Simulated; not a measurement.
# Run report: GaAs, geometry relaxation

System: GaAs (2 atoms in the cell).
Method: DFT PBEsol, scalar-relativistic, plane waves, PAW, no spin polarisation.

The structure was built on a prototype by a generator; it need not be a known phase. Figures and captions count atoms from 1; the log counts them from 0 in places.

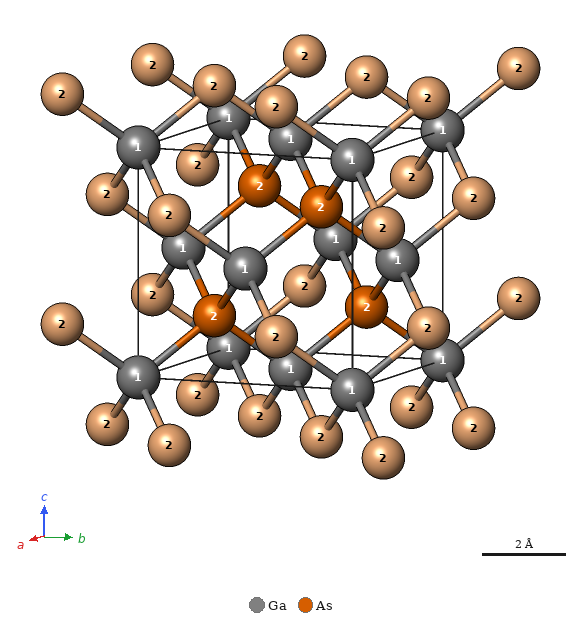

Figure 1. The starting structure (ball-and-stick view of the cell 4 times as large as that of the calculation, set on its symmetry axes, seen slightly off an axis; neighbours outside the cell are drawn fainter; atoms are numbered from 1 in the order of the input). Near neighbours in the crystal (not all of them lie inside the picture): Ga has 4 As at 2.45 Å; As has 4 Ga at 2.45 Å.

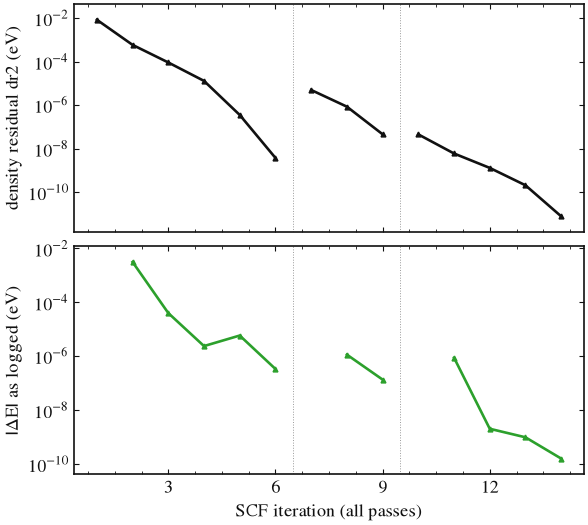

Figure 2. Convergence of the self-consistent field: density residual dr2 and size of the energy change against the SCF iteration. The dotted lines part the SCF passes of the relaxation: geometry steps, rejected trials and re-solves on a re-selected basis. The passes take 6, 3 and 5 iterations.

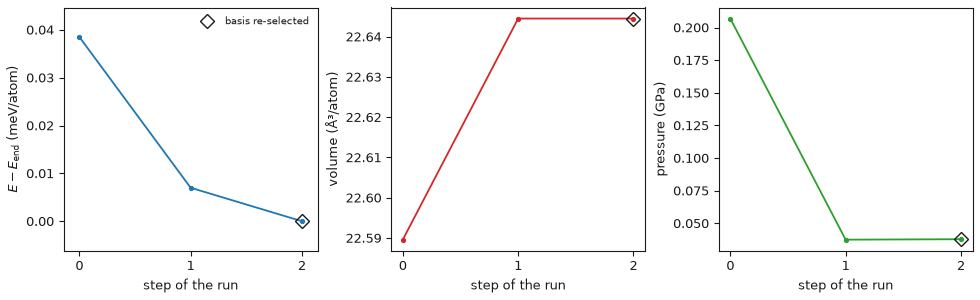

Figure 3. Progress of the relaxation, step by step (the first geometry is step 0 here and step 1 in the log). The atoms keep their places relative to the cell (all moves are under 0.005 Å). The volume changes by +0.2 %, with a = b = c 5.654 → 5.658 Å (+0.1 %). The space group stays F-43m (No. 216). Over 1 geometry step the energy falls by next to nothing (0.0 meV per atom). All forces vanish by symmetry, so only the cell relaxes. The pressure goes from 0.21 to 0.04 GPa. A last SCF at the same geometry on a re-selected plane-wave basis shifts the energy by next to nothing (0.0 meV per atom).

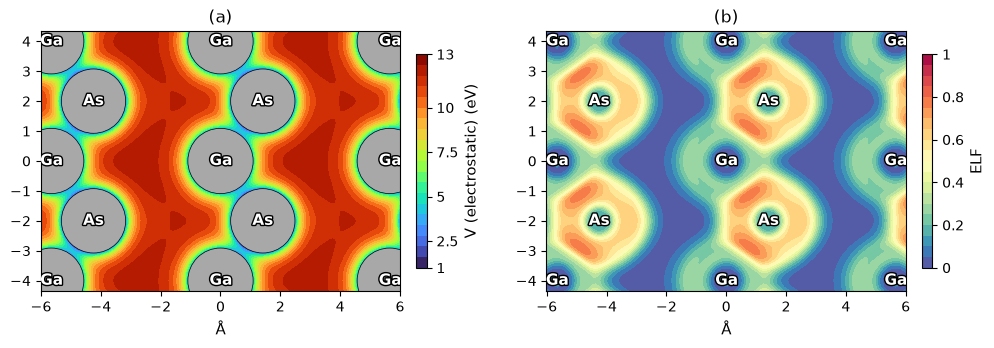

Figure 4. (a) electrostatic potential energy of an electron; (b) ELF on the (101) plane of the conventional cell. Grey discs, where drawn, cover atomic cores. Atoms in the plane: Ga and As. The strong features right at Ga lie inside the PAW spheres (semicore, d or f shells) and say nothing about bonding. Outside the cores the potential energy rises away from the atoms and is highest about 2.4 Å from the nearest atoms; outside the discs it spans about 11 eV, and its zero is arbitrary. In a PAW calculation such maps are meaningful between the atoms, not at the nuclei.

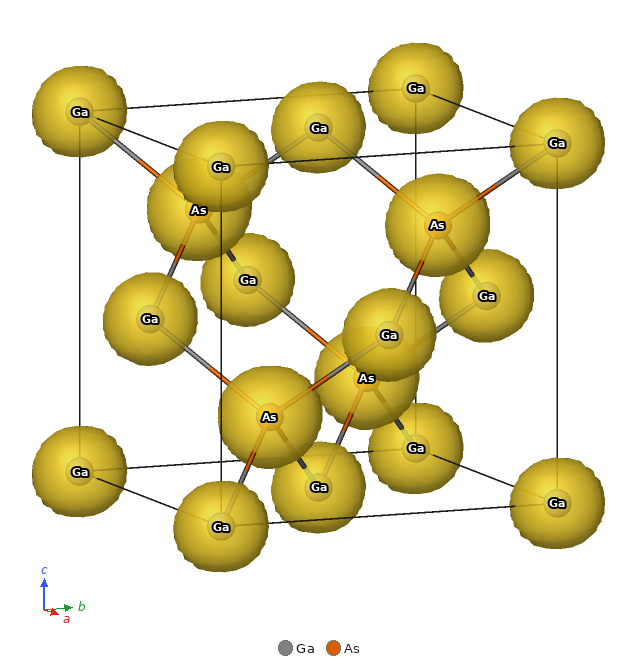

Figure 5. Isosurface of the valence charge density (pseudo) at 1 e/Å³ (yellow), seen slightly off an axis. Sticks mark near contacts. The outline is the cell set on symmetry axes. At this value the density breaks into separate islands; it holds about 70 % of the electrons treated as valence (semicore included). It is pinched off along the Ga–As (2.45 Å) contacts. On the grid the lowest density along these lines, outside the cores, is 0.48 e/Å³ (Ga–As, 2.45 Å).

These pictures come from the run below.

### The input
```yaml
crystal:
  lattice:
    - [0.0, 2.82685, 2.82685]
    - [2.82685, 0.0, 2.82685]
    - [2.82685, 2.82685, 0.0]
  atoms:
    - { symbol: Ga, position: [0.0, 0.0, 0.0] }
    - { symbol: As, position: [0.25, 0.25, 0.25] }
basis:
  ecutwfc: 420
kpoints:
  mp_grid: { grid: [12, 12, 12] }
hamiltonian:
  xc: pbesol
scf:
  occupations: { method: gaussian, width: 0.02 }
output:
  forces: true
  stress: true
  eigenvalues: true
  write_density: true
  write_potential: true
  elf: true
  volumetric_format: npy
relax:
  adjacent_minimum: "off"
  f_tol: 0.005
  max_steps: 80
  cell: { stress_tol: 0.05 }
```

Launched with:
```bash
dft run input.yaml --threads 2 --pin off --max-ram 5120MiB --backend cpu --events-out ev --progress --plain --runs-dir out
```

### Output
```
Engine: dft, aarch64-unknown-linux-gnu
Pseudopotentials: kind: paw
Pseudopotential: Ga, paw, valence charge 13, recommended cutoff 420 eV (normal), Ga.paw
Pseudopotential: As, paw, valence charge 15, recommended cutoff 420 eV (normal), As.paw
Functional definition: PBEsol
  exchange = pbesol_x
  correlation = pbesol_c
Crystal: 2 atoms, lattice volume = 45.179 Å³
Basis set: ecut = 420 eV, 893 PW (Γ), exchange–correlation on 54×54×54 points (8 copies of the dense FFT grid, shifted against one another)
Bands: 18, of which v1, the nominal top of the filled ones, is band 14 counted from 1 (13 counted from 0)
Symmetry: 24 space group operations
Space group: F-43m (ITA 216), of the structure as read, at distance tolerance 3.6e-5 Å
k-points: 72 of 1728 (time reversal used)
Non-local potential: Ga, projectors of the file, l = 0: 2, l = 1: 2, l = 2: 3, l = 3: 1
Non-local potential: As, projectors of the file, l = 0: 2, l = 1: 2, l = 2: 3, l = 3: 1
PAW form: soft (Blöchl's): semilocal exchange-correlation on the pseudo side does not see the compensation charge
PAW frozen core: Ga, regenerated for the run's functional, and the local potential with it (the file was generated under x = pbe(κ = 0.804, μ = 0.2195149727645171), c = pbe(β = 0.06672455060314922))
PAW frozen core: As, regenerated for the run's functional, and the local potential with it (the file was generated under x = pbe(κ = 0.804, μ = 0.2195149727645171), c = pbe(β = 0.06672455060314922))
PAW one-centre angular grid: Ga, 590 points (default); XC on 64 Gauss nodes
PAW one-centre angular grid: As, 590 points (default); XC on 64 Gauss nodes
Initial density: superposition of atomic densities (neutral atoms: chi_scale 0, normalization atom), corrected by the library's trained network
Initial wavefunctions: pseudopotential atomic-orbital guess
Functional: x = pbesol(κ = 0.804, μ = 0.12345679012345678), c = pbesol(β = 0.046)
SCF iter   1: F=—  HF=-8556.862907 eV  |F-HF|=—  |Δ(HF+E_count)|=         —  Δρ=3.41e-3  dr2=8.35e-3  ethr=1.77e-3  ⟨swp⟩=6.0  Hψ=6077  notcnv=0
preconditioner: auto → none  [insulator: Δε(μ)=0.429 eV  Ē_g=15.399 eV  σ=0.020 eV  W_gap=1.00  n_scr=14 (ndim 8)  ℏωp=23.4 eV  f_vac=0.086  D(μ)=0.00/eV (n_scr^D=0)  ε∞_Penn≈3.3]
SCF iter   2: F=—  HF=-8556.859781 eV  |F-HF|=—  |Δ(HF+E_count)|=   3.13e-3  Δρ=1.19e-3  dr2=5.84e-4  ethr=2.98e-5  ⟨swp⟩=2.2  Hψ=2513  notcnv=0
SCF iter   3: F=—  HF=-8556.859821 eV  |F-HF|=—  |Δ(HF+E_count)|=   3.98e-5  Δρ=4.43e-4  dr2=9.07e-5  ethr=2.09e-6  ⟨swp⟩=2.0  Hψ=2160  notcnv=0
SCF iter   4: F=—  HF=-8556.859824 eV  |F-HF|=—  |Δ(HF+E_count)|=   2.37e-6  Δρ=2.16e-4  dr2=1.29e-5  ethr=3.24e-7  ⟨swp⟩=2.0  Hψ=1944  notcnv=0
SCF iter   5: F=—  HF=-8556.859829 eV  |F-HF|=—  |Δ(HF+E_count)|=   5.83e-6  Δρ=3.71e-5  dr2=3.51e-7  ethr=4.61e-8  ⟨swp⟩=2.0  Hψ=1944  notcnv=0
SCF iter   6: F=-8556.859830 eV  HF=-8556.859830 eV  |F-HF|=6.73e-11  |Δ(HF+E_count)|=   3.35e-7  Δρ=3.47e-6  dr2=3.72e-9  ethr=3.57e-10  ⟨swp⟩=8.9  Hψ=8395  notcnv=0
SCF 1 converged in 6 iterations: F = -8556.859830 eV  dr2 = 3.72e-9
  greatest PAW one-centre occupation: 0.999 electrons in one spin orbital (limit 2), on the As atom at site 1 (counted from 0), in its partial waves of l = 2
relax step   1: F+E_penalty+E_count = -8556.85982983 eV  Δ(F+E_penalty+E_count) = +0.000e0 eV  max|allowed force component| = 1.376e-16 eV/Å  Δτ_max = 0.0000 Å  P = +0.207 GPa  Ω = 45.179 Å³  (6 SCF iters, dr2 threshold 1.00e-7 eV, accepted)
Crystal: 2 atoms, lattice volume = 45.289 Å³
Initial density: handed on by an earlier stage of this run
Initial wavefunctions: those handed on with the density
iter 1 solved again at ethr=1.83e-8 eV; its pass at ethr=3.10e-3 eV (dr2=5.12e-6 eV) is discarded
SCF iter   1: F=—  HF=-8556.859894 eV  |F-HF|=—  |Δ(HF+E_count)|=         —  Δρ=9.26e-5  dr2=4.93e-6  ethr=1.83e-8  ⟨swp⟩=2.0  Hψ=7127  notcnv=0
preconditioner: auto → none  [insulator: Δε(μ)=0.424 eV  Ē_g=15.407 eV  σ=0.020 eV  W_gap=1.00  n_scr=14 (ndim 8)  ℏωp=23.4 eV  f_vac=0.071  D(μ)=0.00/eV (n_scr^D=0)  ε∞_Penn≈3.3]
SCF iter   2: F=—  HF=-8556.859893 eV  |F-HF|=—  |Δ(HF+E_count)|=   1.14e-6  Δρ=4.31e-5  dr2=8.44e-7  ethr=1.76e-8  ⟨swp⟩=2.0  Hψ=1456  notcnv=0
SCF iter   3: F=-8556.859893 eV  HF=-8556.859893 eV  |F-HF|=4.93e-8  |Δ(HF+E_count)|=   1.35e-7  Δρ=8.41e-6  dr2=4.54e-8  ethr=3.82e-10  ⟨swp⟩=5.8  Hψ=8186  notcnv=0
SCF 2 converged in 3 iterations: F = -8556.859893 eV  dr2 = 4.54e-8
relax step   2: F+E_penalty+E_count = -8556.85989293 eV  Δ(F+E_penalty+E_count) = -6.310e-5 eV  max|allowed force component| = 1.446e-17 eV/Å  Δτ_max = 0.0000 Å  P = +0.037 GPa  Ω = 45.289 Å³  energy of the carried Pulay correction = -2.046e-5 eV  (3 SCF iters, dr2 threshold 1.07e-7 eV, accepted)
Initial wavefunctions: pseudopotential atomic-orbital guess (no wavefunctions were taken with the density)
iter 1 solved again at ethr=2.93e-7 eV; its pass at ethr=3.10e-3 eV (dr2=8.19e-5 eV) is discarded
SCF iter   1: F=—  HF=-8556.859908 eV  |F-HF|=—  |Δ(HF+E_count)|=         —  Δρ=8.20e-6  dr2=4.48e-8  ethr=2.93e-7  ⟨swp⟩=3.0  Hψ=9135  notcnv=0
eigensolver tolerance schedule: the retry pair's looser diagonalisation over-reported the residual by 1827.00 of it (diagonalisation noise at 0.21 of the residual, at the tolerance the schedule requests for it); recorded, not acted on — ethr = c·dr2/N_el stays at c = 1.0e-1
preconditioner: auto → none  [insulator: Δε(μ)=0.424 eV  Ē_g=15.408 eV  σ=0.020 eV  W_gap=1.00  n_scr=14 (ndim 8)  ℏωp=23.4 eV  f_vac=0.071  D(μ)=0.00/eV (n_scr^D=0)  ε∞_Penn≈3.3]
SCF iter   2: F=—  HF=-8556.859907 eV  |F-HF|=—  |Δ(HF+E_count)|=   8.76e-7  Δρ=4.37e-6  dr2=5.93e-9  ethr=1.60e-10  ⟨swp⟩=2.0  Hψ=2304  notcnv=0
SCF iter   3: F=—  HF=-8556.859907 eV  |F-HF|=—  |Δ(HF+E_count)|=   2.02e-9  Δρ=1.96e-6  dr2=1.29e-9  ethr=2.12e-11  ⟨swp⟩=2.7  Hψ=2162  notcnv=0
SCF iter   4: F=—  HF=-8556.859907 eV  |F-HF|=—  |Δ(HF+E_count)|=  9.73e-10  Δρ=7.99e-7  dr2=2.05e-10  ethr=4.61e-12  ⟨swp⟩=1.9  Hψ=1414  notcnv=0
SCF iter   5: F=-8556.859907 eV  HF=-8556.859907 eV  |F-HF|=5.46e-12  |Δ(HF+E_count)|=  1.58e-10  Δρ=1.49e-7  dr2=7.65e-12  ethr=1.00e-12  ⟨swp⟩=4.1  Hψ=5985  notcnv=0
SCF 3 converged in 5 iterations: F = -8556.859907 eV  dr2 = 7.65e-12
relax step   3: F+E_penalty+E_count = -8556.85990689 eV  Δ(F+E_penalty+E_count) = -1.396e-5 eV  max|allowed force component| = 1.677e-17 eV/Å  Δτ_max = 0.0000 Å  P = +0.038 GPa  Ω = 45.289 Å³  stress off target by 3.78e-2 GPa  SCF on the basis re-selected at this cell (its energy is not comparable with the rows above)  (5 SCF iters)
basis re-selected at this cell: Δ(F+E_penalty+E_count) = -1.396e-5 eV, ΔP = +0.000 GPa vs the last step (what re-selecting the basis moved, of the pressure what is left beyond the Pulay correction that the steps carried, after the strain that the cell walked since its last selection, with what the two solves' SCF thresholds leave and, on support functions, any second-order correction that the steps lacked; it is no measure of the basis error at this ecutwfc). This SCF's stress stands 3.78e-2 GPa from its target on what of the cell is left free (relax.cell.stress_tol is 5.00e-2 GPa) and its largest allowed force component is 1.68e-17 eV/Å (relax.f_tol is 5.00e-3 eV/Å): within both
SCF converged after 5 iterations
Free energy (F): -8556.859907 eV
Harris-Foulkes:  -8556.859907 eV  (|F-HF|=5.46e-12)
Internal energy: -8556.859907 eV  (E = F + TS)
E sigma→0 (E₀):  -8556.859907 eV
Fermi energy:    8.228663 eV
--- Per-component energies (eV) ---
  E_band       = -317.043354
  E_kinetic    = 219.353092
  E_local      = -3922.339791  (includes V_loc(G=0)·N_el)
  E_nonlocal   = -242.313989
  E_hartree    = 1973.097150
  E_xc         = -147.232927
  E_vxc        = -137.416979  (∫ρ·V_xc dr)
  E_paw        = -3742.707000  (= ΣΔE_a)
  E_vpaw       = -180.519842  (= ΣTr[D̂ρ^β])
  E_aug_tail   = -0.000137  (compensation charges beyond the density's cutoff)
  E_ewald      = -2696.545711
  E_core_change = 1.829407  (= ΣΔE_core)
  E_smearing   = -0.000000  (= −TS)
  E_closure    = 0.000000  (closes the sum)
  Σ components = -8556.859907   (vs F -8556.859907, Δ=0.00e0)
--- Forces (eV/Å), atoms counted from 1 ---
  atom   1  Ga     0.00000000    -0.00000000    -0.00000000
  atom   2  As    -0.00000000    -0.00000000     0.00000000
  max |Σ_I F_I| component: 2.20e-17 eV/Å
--- Stress (GPa, compression-positive) ---
        0.037821      -0.000000      -0.000000
       -0.000000       0.037821       0.000000
       -0.000000       0.000000       0.037821
  P = ⅓ Tr σ = 0.0378 GPa (0.378 kbar)
--- Band table (eV; the first three rows and the last of 72) ---
  k-point 0: bands = ["-27.1516", "-27.1516", "-27.1516", "-27.1417", "-27.1417", "-6.7617", "-6.7617", "-6.7617", "-6.6829", "-6.6829", "-4.7189", "8.0160", "8.0160", "8.0160", "8.4403", "11.7168", "11.7168", "11.7168"]
  k-point 1: bands = ["-27.1516", "-27.1515", "-27.1515", "-27.1417", "-27.1417", "-6.7681", "-6.7600", "-6.7600", "-6.6830", "-6.6830", "-4.6369", "6.7747", "7.9022", "7.9022", "9.3098", "11.8575", "11.8859", "11.8859"]
  k-point 2: bands = ["-27.1515", "-27.1514", "-27.1514", "-27.1417", "-27.1417", "-6.7847", "-6.7557", "-6.7557", "-6.6831", "-6.6831", "-4.3983", "5.2796", "7.6348", "7.6348", "9.5828", "12.2635", "12.2635", "12.6255"]
  k-point 71: bands = ["-27.1513", "-27.1509", "-27.1498", "-27.1418", "-27.1411", "-6.8617", "-6.7303", "-6.7174", "-6.6937", "-6.6793", "-2.1603", "1.3805", "4.4602", "4.6521", "12.5996", "12.6456", "13.3552", "13.9682"]
--- Relaxed structure (2 steps of the walk, 2 accepted, 1 SCFs on fresh bases) ---
  F+E_penalty+E_count = -8556.85990689 eV   max|allowed force component| = 1.677e-17 eV/Å   (the final SCF, on the basis selected at the relaxed cell)
  cell:  # Å, volume = 45.2889 Å³
    - [-5.732293537007542e-35, 2.829137518699492, 2.829137518699492]
    - [2.829137518699492, 5.3756174947048475e-33, 2.829137518699492]
    - [2.829137518699492, 2.829137518699492, 3.534914347821316e-33]
  atoms:
    - { symbol: Ga, position: [-5.634022979790582e-34, 6.00483412851558e-34, 5.804347717960916e-34] }
    - { symbol: As, position: [0.24999999999999997, 0.24999999999999997, 0.24999999999999997] }
```

### Trajectory as extended XYZ (Å, eV, eV/Å), 3 frames, from step=1 to step=3
```
2
Lattice="0.0000 2.8268 2.8268 2.8268 0.0000 2.8268 2.8268 2.8268 0.0000" Properties=species:S:1:pos:R:3:forces:R:3 step=1 energy=-8556.85983 pressure_GPa=0.21
Ga    0.0000    0.0000    0.0000    0.0000   0.0000   0.0000
As    1.4134    1.4134    1.4134    0.0000   0.0000   0.0000
2
Lattice="0.0000 2.8291 2.8291 2.8291 0.0000 2.8291 2.8291 2.8291 0.0000" Properties=species:S:1:pos:R:3:forces:R:3 step=2 energy=-8556.85989 pressure_GPa=0.04
Ga    0.0000    0.0000    0.0000    0.0000   0.0000   0.0000
As    1.4146    1.4146    1.4146    0.0000   0.0000   0.0000
2
Lattice="0.0000 2.8291 2.8291 2.8291 0.0000 2.8291 2.8291 2.8291 0.0000" Properties=species:S:1:pos:R:3:forces:R:3 step=3 energy=-8556.85991 pressure_GPa=0.04
Ga    0.0000    0.0000    0.0000    0.0000   0.0000   0.0000
As    1.4146    1.4146    1.4146    0.0000   0.0000   0.0000
```

### Results in brief

```csv
quantity,value
outcome,converged
space group (tolerance 0.01 Å),F-43m (216)
electrons treated,28
free energy,−8556.8599 eV
Fermi energy,8.229 eV
gap on the k-point mesh,0.42 eV
pressure,0.04 GPa
final volume,45.29 Å³
largest force (length of the vector) at the end,under 0.001 eV/Å
final cell,"a = 4.001 Å, b = 4.001 Å, c = 4.001 Å, α = 60.00°, β = 60.00°, γ = 60.00°"
hardware,"2 threads of Arm Neoverse V1, 24 GiB of memory available, shared host"
wall time,9.7 s (CPU time 19 s)
peak memory,0.39 GiB
```
